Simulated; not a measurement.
**Run report: Si$_{96}$C$_{96}$, single-point calculation (part 2 of 2)**

Si$_{96}$C$_{96}$ (P6₃mc, 192 atoms in the cell); DFT, PBEsol, PAW, plane waves; cutoff 420 eV, 1×1×1 k-mesh, Fermi–Dirac smearing of 0.01 eV. The structure was built on a prototype by a generator.

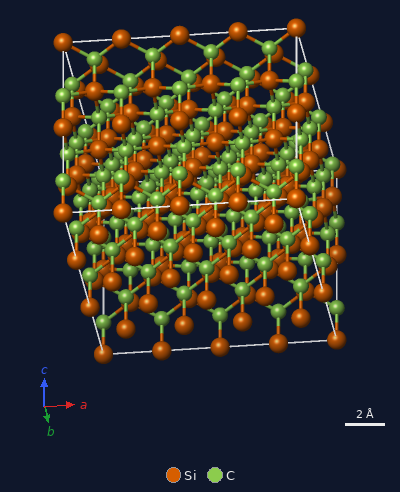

The input geometry (ball-and-stick view of the cell of the calculation, seen at an oblique angle).

**Log, continued**
```
--- Forces (eV/Å), atoms counted from 1 ---
  atom   1  Si    -0.00000000    -0.01716777     0.08236376
  atom   2  Si     0.00000000    -0.01716777     0.08236376
  atom   3  Si    -0.00000000    -0.01716777     0.08236376
  atom   4  Si    -0.00000000    -0.01716777     0.08236376
  atom   5  Si     0.00000000    -0.01716777     0.08236376
  atom   6  Si     0.00000000    -0.01716777     0.08236376
  atom   7  Si     0.00000000    -0.01716777     0.08236376
  atom   8  Si    -0.00000000    -0.01716777     0.08236376
  atom   9  Si    -0.00000000    -0.01716777     0.08236376
  atom  10  Si     0.00000000    -0.01716777     0.08236376
  atom  11  Si     0.00000000    -0.01716777     0.08236376
  atom  12  Si     0.00000000    -0.01716777     0.08236376
  atom  13  Si    -0.00000000    -0.01716777     0.08236376
  atom  14  Si     0.00000000    -0.01716777     0.08236376
  atom  15  Si     0.00000000    -0.01716777     0.08236376
  atom  16  Si     0.00000000    -0.01716777     0.08236376
  atom  17  Si     0.00000000    -0.01716777     0.08236376
  atom  18  Si    -0.00000000    -0.01716777     0.08236376
  atom  19  Si     0.00000000    -0.01716777     0.08236376
  atom  20  Si     0.00000000    -0.01716777     0.08236376
  atom  21  Si     0.00000000    -0.01716777     0.08236376
  atom  22  Si     0.00000000    -0.01716777     0.08236376
  atom  23  Si     0.00000000    -0.01716777     0.08236376
  atom  24  Si     0.00000000    -0.01716777     0.08236376
  atom  25  Si     0.00000000     0.01720280    -0.06917837
  atom  26  Si    -0.00000000     0.01720280    -0.06917837
  atom  27  Si     0.00000000     0.01720280    -0.06917837
  atom  28  Si    -0.00000000     0.01720280    -0.06917837
  atom  29  Si     0.00000000     0.01720280    -0.06917837
  atom  30  Si     0.00000000     0.01720280    -0.06917837
  atom  31  Si    -0.00000000     0.01720280    -0.06917837
  atom  32  Si    -0.00000000     0.01720280    -0.06917837
  atom  33  Si     0.00000000     0.01720280    -0.06917837
  atom  34  Si    -0.00000000     0.01720280    -0.06917837
  atom  35  Si     0.00000000     0.01720280    -0.06917837
  atom  36  Si     0.00000000     0.01720280    -0.06917837
  atom  37  Si     0.00000000     0.01720280    -0.06917837
  atom  38  Si     0.00000000     0.01720280    -0.06917837
  atom  39  Si    -0.00000000     0.01720280    -0.06917837
  atom  40  Si     0.00000000     0.01720280    -0.06917837
  atom  41  Si     0.00000000     0.01720280    -0.06917837
  atom  42  Si     0.00000000     0.01720280    -0.06917837
  atom  43  Si     0.00000000     0.01720280    -0.06917837
  atom  44  Si     0.00000000     0.01720280    -0.06917837
  atom  45  Si     0.00000000     0.01720280    -0.06917837
  atom  46  Si    -0.00000000     0.01720280    -0.06917837
  atom  47  Si     0.00000000     0.01720280    -0.06917837
  atom  48  Si    -0.00000000     0.01720280    -0.06917837
  atom  49  Si     0.00000000    -0.01720280    -0.06917837
  atom  50  Si     0.00000000    -0.01720280    -0.06917837
  atom  51  Si    -0.00000000    -0.01720280    -0.06917837
  atom  52  Si     0.00000000    -0.01720280    -0.06917837
  atom  53  Si    -0.00000000    -0.01720280    -0.06917837
  atom  54  Si     0.00000000    -0.01720280    -0.06917837
  atom  55  Si     0.00000000    -0.01720280    -0.06917837
  atom  56  Si     0.00000000    -0.01720280    -0.06917837
  atom  57  Si    -0.00000000    -0.01720280    -0.06917837
  atom  58  Si    -0.00000000    -0.01720280    -0.06917837
  atom  59  Si    -0.00000000    -0.01720280    -0.06917837
  atom  60  Si     0.00000000    -0.01720280    -0.06917837
  atom  61  Si    -0.00000000    -0.01720280    -0.06917837
  atom  62  Si    -0.00000000    -0.01720280    -0.06917837
  atom  63  Si    -0.00000000    -0.01720280    -0.06917837
  atom  64  Si    -0.00000000    -0.01720280    -0.06917837
  atom  65  Si    -0.00000000    -0.01720280    -0.06917837
  atom  66  Si    -0.00000000    -0.01720280    -0.06917837
  atom  67  Si    -0.00000000    -0.01720280    -0.06917837
  atom  68  Si    -0.00000000    -0.01720280    -0.06917837
  atom  69  Si     0.00000000    -0.01720280    -0.06917837
  atom  70  Si     0.00000000    -0.01720280    -0.06917837
  atom  71  Si    -0.00000000    -0.01720280    -0.06917837
  atom  72  Si     0.00000000    -0.01720280    -0.06917837
  atom  73  Si     0.00000000     0.01716777     0.08236376
  atom  74  Si    -0.00000000     0.01716777     0.08236376
  atom  75  Si    -0.00000000     0.01716777     0.08236376
  atom  76  Si     0.00000000     0.01716777     0.08236376
  atom  77  Si    -0.00000000     0.01716777     0.08236376
  atom  78  Si    -0.00000000     0.01716777     0.08236376
  atom  79  Si     0.00000000     0.01716777     0.08236376
  atom  80  Si    -0.00000000     0.01716777     0.08236376
  atom  81  Si     0.00000000     0.01716777     0.08236376
  atom  82  Si    -0.00000000     0.01716777     0.08236376
  atom  83  Si     0.00000000     0.01716777     0.08236376
  atom  84  Si    -0.00000000     0.01716777     0.08236376
  atom  85  Si    -0.00000000     0.01716777     0.08236376
  atom  86  Si    -0.00000000     0.01716777     0.08236376
  atom  87  Si    -0.00000000     0.01716777     0.08236376
  atom  88  Si     0.00000000     0.01716777     0.08236376
  atom  89  Si     0.00000000     0.01716777     0.08236376
  atom  90  Si    -0.00000000     0.01716777     0.08236376
  atom  91  Si    -0.00000000     0.01716777     0.08236376
  atom  92  Si     0.00000000     0.01716777     0.08236376
  atom  93  Si    -0.00000000     0.01716777     0.08236376
  atom  94  Si    -0.00000000     0.01716777     0.08236376
  atom  95  Si    -0.00000000     0.01716777     0.08236376
  atom  96  Si    -0.00000000     0.01716777     0.08236376
  atom  97  C      0.00000000    -0.01748985    -0.05301540
  atom  98  C     -0.00000000    -0.01748985    -0.05301540
  atom  99  C      0.00000000    -0.01748985    -0.05301540
  atom 100  C      0.00000000    -0.01748985    -0.05301540
  atom 101  C      0.00000000    -0.01748985    -0.05301540
  atom 102  C      0.00000000    -0.01748985    -0.05301540
  atom 103  C      0.00000000    -0.01748985    -0.05301540
  atom 104  C      0.00000000    -0.01748985    -0.05301540
  atom 105  C      0.00000000    -0.01748985    -0.05301540
  atom 106  C      0.00000000    -0.01748985    -0.05301540
  atom 107  C     -0.00000000    -0.01748985    -0.05301540
  atom 108  C      0.00000000    -0.01748985    -0.05301540
  atom 109  C      0.00000000    -0.01748985    -0.05301540
  atom 110  C      0.00000000    -0.01748985    -0.05301540
  atom 111  C      0.00000000    -0.01748985    -0.05301540
  atom 112  C     -0.00000000    -0.01748985    -0.05301540
  atom 113  C      0.00000000    -0.01748985    -0.05301540
  atom 114  C      0.00000000    -0.01748985    -0.05301540
  atom 115  C     -0.00000000    -0.01748985    -0.05301540
  atom 116  C     -0.00000000    -0.01748985    -0.05301540
  atom 117  C      0.00000000    -0.01748985    -0.05301540
  atom 118  C      0.00000000    -0.01748985    -0.05301540
  atom 119  C     -0.00000000    -0.01748985    -0.05301540
  atom 120  C      0.00000000    -0.01748985    -0.05301540
  atom 121  C      0.00000000     0.01748985    -0.05301540
  atom 122  C      0.00000000     0.01748985    -0.05301540
  atom 123  C     -0.00000000     0.01748985    -0.05301540
  atom 124  C     -0.00000000     0.01748985    -0.05301540
  atom 125  C     -0.00000000     0.01748985    -0.05301540
  atom 126  C     -0.00000000     0.01748985    -0.05301540
  atom 127  C     -0.00000000     0.01748985    -0.05301540
  atom 128  C     -0.00000000     0.01748985    -0.05301540
  atom 129  C     -0.00000000     0.01748985    -0.05301540
  atom 130  C     -0.00000000     0.01748985    -0.05301540
  atom 131  C     -0.00000000     0.01748985    -0.05301540
  atom 132  C     -0.00000000     0.01748985    -0.05301540
  atom 133  C     -0.00000000     0.01748985    -0.05301540
  atom 134  C      0.00000000     0.01748985    -0.05301540
  atom 135  C      0.00000000     0.01748985    -0.05301540
  atom 136  C      0.00000000     0.01748985    -0.05301540
  atom 137  C     -0.00000000     0.01748985    -0.05301540
  atom 138  C     -0.00000000     0.01748985    -0.05301540
  atom 139  C     -0.00000000     0.01748985    -0.05301540
  atom 140  C      0.00000000     0.01748985    -0.05301540
  atom 141  C      0.00000000     0.01748985    -0.05301540
  atom 142  C     -0.00000000     0.01748985    -0.05301540
  atom 143  C     -0.00000000     0.01748985    -0.05301540
  atom 144  C     -0.00000000     0.01748985    -0.05301540
  atom 145  C      0.00000000     0.02691805     0.03982650
  atom 146  C      0.00000000     0.02691805     0.03982650
  atom 147  C     -0.00000000     0.02691805     0.03982650
  atom 148  C      0.00000000     0.02691805     0.03982650
  atom 149  C      0.00000000     0.02691805     0.03982650
  atom 150  C     -0.00000000     0.02691805     0.03982650
  atom 151  C     -0.00000000     0.02691805     0.03982650
  atom 152  C     -0.00000000     0.02691805     0.03982650
  atom 153  C      0.00000000     0.02691805     0.03982650
  atom 154  C      0.00000000     0.02691805     0.03982650
  atom 155  C      0.00000000     0.02691805     0.03982650
  atom 156  C     -0.00000000     0.02691805     0.03982650
  atom 157  C     -0.00000000     0.02691805     0.03982650
  atom 158  C      0.00000000     0.02691805     0.03982650
  atom 159  C      0.00000000     0.02691805     0.03982650
  atom 160  C      0.00000000     0.02691805     0.03982650
  atom 161  C     -0.00000000     0.02691805     0.03982650
  atom 162  C      0.00000000     0.02691805     0.03982650
  atom 163  C     -0.00000000     0.02691805     0.03982650
  atom 164  C     -0.00000000     0.02691805     0.03982650
  atom 165  C      0.00000000     0.02691805     0.03982650
  atom 166  C     -0.00000000     0.02691805     0.03982650
  atom 167  C      0.00000000     0.02691805     0.03982650
  atom 168  C      0.00000000     0.02691805     0.03982650
  atom 169  C      0.00000000    -0.02691805     0.03982650
  atom 170  C     -0.00000000    -0.02691805     0.03982650
  atom 171  C      0.00000000    -0.02691805     0.03982650
  atom 172  C     -0.00000000    -0.02691805     0.03982650
  atom 173  C     -0.00000000    -0.02691805     0.03982650
  atom 174  C      0.00000000    -0.02691805     0.03982650
  atom 175  C     -0.00000000    -0.02691805     0.03982650
  atom 176  C      0.00000000    -0.02691805     0.03982650
  atom 177  C      0.00000000    -0.02691805     0.03982650
  atom 178  C     -0.00000000    -0.02691805     0.03982650
  atom 179  C     -0.00000000    -0.02691805     0.03982650
  atom 180  C      0.00000000    -0.02691805     0.03982650
  atom 181  C     -0.00000000    -0.02691805     0.03982650
  atom 182  C     -0.00000000    -0.02691805     0.03982650
  atom 183  C     -0.00000000    -0.02691805     0.03982650
  atom 184  C      0.00000000    -0.02691805     0.03982650
  atom 185  C      0.00000000    -0.02691805     0.03982650
  atom 186  C     -0.00000000    -0.02691805     0.03982650
  atom 187  C     -0.00000000    -0.02691805     0.03982650
  atom 188  C      0.00000000    -0.02691805     0.03982650
  atom 189  C     -0.00000000    -0.02691805     0.03982650
  atom 190  C      0.00000000    -0.02691805     0.03982650
  atom 191  C     -0.00000000    -0.02691805     0.03982650
  atom 192  C      0.00000000    -0.02691805     0.03982650
  max |Σ_I F_I| component: 1.69e-4 eV/Å
--- Stress (GPa, compression-positive) ---
        0.766339      -0.000000      -0.000000
       -0.000000      -0.361877       0.000000
        0.000000       0.000000      -0.185684
  P = ⅓ Tr σ = 0.0729 GPa (0.729 kbar)
--- Band table (eV) ---
  k-point 0: bands = ["-6.0013", "-5.5193", "-5.5193", "-5.1927", "-5.1927", "-4.8129", "-4.7851", "-4.7267", "-4.7267", "-4.7267", ... 366 levels left out ..., "8.9848", "9.1234", "9.1234", "9.2646", "9.2646", "9.4599", "9.5088", "9.5106", "11.6197", "11.7422", "12.0160", "12.0160", "12.0160", "12.0160", "12.3887", "12.3887", "12.3887", "12.3887", "12.3969", "12.3969", "12.6378", "12.6378", "13.0410", "13.0410", "13.0878", "13.0878", "13.1090", "13.1090", "13.1090",
      "13.1090", "13.1368", "13.1368", "13.1368", "13.1368", "13.4837", "13.4837", "13.4939", "13.4939", "13.4939", "13.4939", "13.6077", "13.9057", "13.9057", "13.9375", "13.9375", "14.0849", "14.0849", "14.0849", "14.0849", "14.1632", "14.1766", "14.1766", "14.1831", "14.1831", "14.1831", "14.1831", "14.2083", "14.2083", "14.2083", "14.2083", "14.2339", "14.2339", "14.3214", "14.3214", "14.4465", "14.4465", "14.4465", "14.4465", "14.5151",
      "14.5151", "14.5151", "14.5151", "14.5285", "14.5285", "14.5309", "14.7017", "14.8665", "14.8665", "14.8665", "14.8665", "14.8694", "14.8694", "14.9025", "14.9025", "14.9648", "14.9648", "15.0507", "15.0507", "15.0521", "15.0521", "15.1067", "15.1496", "15.1496", "15.1784", "15.2797", "15.2797", "15.3021", "15.3021", "15.3021", "15.3021", "15.3302", "15.3302", "15.3302", "15.3302", "15.6387", "15.6387", "15.7360", "15.7486", "15.7581",
      "15.7581", "15.8396", "15.8396", "16.0097", "16.0097", "16.0097", "16.0097", "16.0466", "16.0466", "16.0466", "16.0466", "16.1345", "16.1345", "16.2358", "16.2358", "16.2730", "16.2730", "16.2730", "16.2730", "16.3635", "16.3635", "16.4095", "16.4109", "16.4217", "16.4238", "16.5289", "16.5289", "16.5289", "16.5289", "16.5629", "16.5629", "16.5838", "16.5838", "16.6077", "16.7001", "16.7001", "16.7416", "16.7416", "16.8043", "16.8043",
      "16.8043", "16.8043", "16.8338", "16.8660", "16.8660", "16.9264", "16.9264", "16.9346", "16.9346", "16.9346", "16.9346", "16.9882", "17.0201", "17.0201", "17.0492", "17.0492", "17.1094", "17.1094", "17.1107", "17.1107", "17.1107", "17.1107", "17.1428", "17.1428", "17.1454", "17.1454", "17.2447", "17.2447", "17.2447", "17.2447", "17.3357", "17.3357", "17.3877", "17.3877", "17.3877", "17.3877", "17.4470", "17.4470", "17.4669", "17.4669",
      "17.4825", "17.4849", "17.5859", "17.5859", "17.5859", "17.5859", "17.5869", "17.5869", "17.6779", "17.6779", "17.6779"]
--- Löwdin populations: 192 sites ---
  site symbol       q [e]
     0     Si      2.9430
     1     Si      2.9430
     2     Si      2.9430
     3     Si      2.9430
     4     Si      2.9430
     5     Si      2.9430
     6     Si      2.9430
     7     Si      2.9430
     8     Si      2.9430
     9     Si      2.9430
    10     Si      2.9430
    11     Si      2.9430
    12     Si      2.9430
    13     Si      2.9430
    14     Si      2.9430
    15     Si      2.9430
    16     Si      2.9430
    17     Si      2.9430
    18     Si      2.9430
    19     Si      2.9430
    20     Si      2.9430
    21     Si      2.9430
    22     Si      2.9430
    23     Si      2.9430
    24     Si      2.9606
    25     Si      2.9606
    26     Si      2.9606
    27     Si      2.9606
    28     Si      2.9606
    29     Si      2.9606
    30     Si      2.9606
    31     Si      2.9606
    32     Si      2.9606
    33     Si      2.9606
    34     Si      2.9606
    35     Si      2.9606
    36     Si      2.9606
    37     Si      2.9606
    38     Si      2.9606
    39     Si      2.9606
    40     Si      2.9606
    41     Si      2.9606
    42     Si      2.9606
    43     Si      2.9606
    44     Si      2.9606
    45     Si      2.9606
    46     Si      2.9606
    47     Si      2.9606
    48     Si      2.9606
    49     Si      2.9606
    50     Si      2.9606
    51     Si      2.9606
    52     Si      2.9606
    53     Si      2.9606
    54     Si      2.9606
    55     Si      2.9606
    56     Si      2.9606
    57     Si      2.9606
    58     Si      2.9606
    59     Si      2.9606
    60     Si      2.9606
    61     Si      2.9606
    62     Si      2.9606
    63     Si      2.9606
    64     Si      2.9606
    65     Si      2.9606
    66     Si      2.9606
    67     Si      2.9606
    68     Si      2.9606
    69     Si      2.9606
    70     Si      2.9606
    71     Si      2.9606
    72     Si      2.9430
    73     Si      2.9430
    74     Si      2.9430
    75     Si      2.9430
    76     Si      2.9430
    77     Si      2.9430
    78     Si      2.9430
    79     Si      2.9430
    80     Si      2.9430
    81     Si      2.9430
    82     Si      2.9430
    83     Si      2.9430
    84     Si      2.9430
    85     Si      2.9430
    86     Si      2.9430
    87     Si      2.9430
    88     Si      2.9430
    89     Si      2.9430
    90     Si      2.9430
    91     Si      2.9430
    92     Si      2.9430
    93     Si      2.9430
    94     Si      2.9430
    95     Si      2.9430
    96      C      4.9651
    97      C      4.9651
    98      C      4.9651
    99      C      4.9651
   100      C      4.9651
   101      C      4.9651
   102      C      4.9651
   103      C      4.9651
   104      C      4.9651
   105      C      4.9651
   106      C      4.9651
   107      C      4.9651
   108      C      4.9651
   109      C      4.9651
   110      C      4.9651
   111      C      4.9651
   112      C      4.9651
   113      C      4.9651
   114      C      4.9651
   115      C      4.9651
   116      C      4.9651
   117      C      4.9651
   118      C      4.9651
   119      C      4.9651
   120      C      4.9651
   121      C      4.9651
   122      C      4.9651
   123      C      4.9651
   124      C      4.9651
   125      C      4.9651
   126      C      4.9651
   127      C      4.9651
   128      C      4.9651
   129      C      4.9651
   130      C      4.9651
   131      C      4.9651
   132      C      4.9651
   133      C      4.9651
   134      C      4.9651
   135      C      4.9651
   136      C      4.9651
   137      C      4.9651
   138      C      4.9651
   139      C      4.9651
   140      C      4.9651
   141      C      4.9651
   142      C      4.9651
   143      C      4.9651
   144      C      4.9761
   145      C      4.9761
   146      C      4.9761
   147      C      4.9761
   148      C      4.9761
   149      C      4.9761
   150      C      4.9761
   151      C      4.9761
   152      C      4.9761
   153      C      4.9761
   154      C      4.9761
   155      C      4.9761
   156      C      4.9761
   157      C      4.9761
   158      C      4.9761
   159      C      4.9761
   160      C      4.9761
   161      C      4.9761
   162      C      4.9761
   163      C      4.9761
   164      C      4.9761
   165      C      4.9761
   166      C      4.9761
   167      C      4.9761
   168      C      4.9761
   169      C      4.9761
   170      C      4.9761
   171      C      4.9761
   172      C      4.9761
   173      C      4.9761
   174      C      4.9761
   175      C      4.9761
   176      C      4.9761
   177      C      4.9761
   178      C      4.9761
   179      C      4.9761
   180      C      4.9761
   181      C      4.9761
   182      C      4.9761
   183      C      4.9761
   184      C      4.9761
   185      C      4.9761
   186      C      4.9761
   187      C      4.9761
   188      C      4.9761
   189      C      4.9761
   190      C      4.9761
   191      C      4.9761
  spilling = 0.009705 (of n_electrons = 768.000000)
```

**Key numbers**

- outcome: converged
- space group (tolerance 0.01 Å): P6₃mc (186)
- electrons treated: 768
- free energy: −83393.3258 eV
- Fermi energy: 10.568 eV
- pressure: 0.07 GPa
- largest force (length of the vector): 0.084 eV/Å
- hardware: 8 CPU threads, shared host
- wall time: 6.6 s (CPU time 19 s)
- peak memory: 2.6 GiB

**Notes**

Warnings of the run: the structure was made exactly symmetric. The k-point mesh may be coarse for a cell of this size, so the results may not be converged.
